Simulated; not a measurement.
System: Na3Bi, space group Fm-3m (No. 225), 4 atoms in the primitive cell, relaxed with r2SCAN; unstrained, cubic a = 7.604 Å. The cell is sheared in the xy plane (engineering strain), and the atoms are relaxed again with r2SCAN. Points keep the names of the unstrained cell; those that the strain makes unlike carry their directions on the cubic axes x, y, z. Computed with an electronic-structure code: r2SCAN, built-in PAW set, no spin polarisation, no spin-orbit coupling, 6×6×6 k mesh, 500 eV cutoff.

At 0 % the lowest conduction levels at the points plotted lie 0.25 eV (Γ), 0.96 eV (X [001]), 0.96 eV (X [100]/[010]), 1.86 eV (L [1−1−1]/[1−11]) and 1.86 eV (L [11−1]/[111]) above the valence top at Γ.

How does each level move from −1.39 % to +4.73 %?

Answer. Γ goes from 0.22 through a maximum of 0.25 eV near 0 % to 0.15 eV, X [001] goes from 0.93 through a maximum of 0.96 eV near 0 % to 0.85 eV, X [100]/[010] goes from 0.94 through a maximum of 0.96 eV near 0 % to 0.87 eV, L [1−1−1]/[1−11] falls by 0.16 eV and L [11−1]/[111] stays within 0.05 eV. Unstrained, the L points are equivalent. At +4.73 % the lowest conduction level is 1.69 eV at L [1−1−1]/[1−11] and 1.82 eV at L [11−1]/[111] above the valence top, a splitting of 0.13 eV, or 27 meV for each 1 % of strain on average. The lowest is the one at Γ, over the whole range, so among these points the gap stays direct.

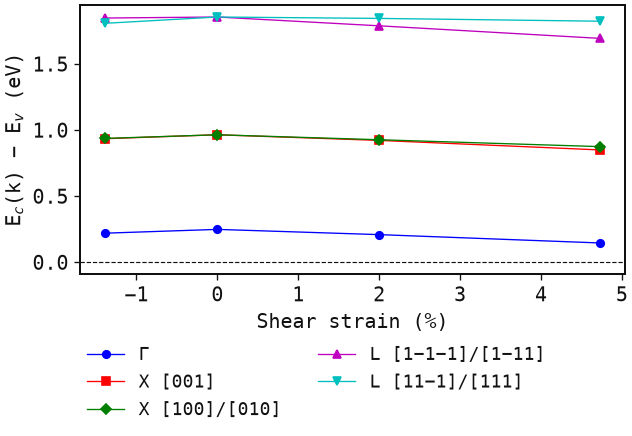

Lowest conduction level at each named k point, counted from the valence-band top at Γ.

| strain | Γ (eV) | X [001] (eV) | X [100]/[010] (eV) | L [1−1−1]/[1−11] (eV) | L [11−1]/[111] (eV) |
| --- | --- | --- | --- | --- | --- |
| −1.39 % | 0.22 | 0.93 | 0.94 | 1.85 | 1.81 |
| 0 % | 0.25 | 0.96 | 0.96 | 1.86 | 1.86 |
| +2 % | 0.21 | 0.92 | 0.93 | 1.79 | 1.84 |
| +4.73 % | 0.15 | 0.85 | 0.87 | 1.69 | 1.82 |

The strain splits the threefold valence top at Γ, and levels count from its highest part. Spin-orbit coupling is left out, which matters for Bi and can close so small a gap. The PAW data sets were made with another functional. The cell was built by a generator and needn't be a form met in nature.

Run times: 4 timed runs behind this (r2SCAN single point; inputs of 4 atoms) took 4.4 to 13 s of wall time each, on 2 to 4 threads (processor not recorded). Launch command of the longest: `dft run input.yaml --threads 2 --pin off --max-ram 2211MiB --backend cpu --events-out ev --progress --plain --runs-dir out`. The program was a development build.
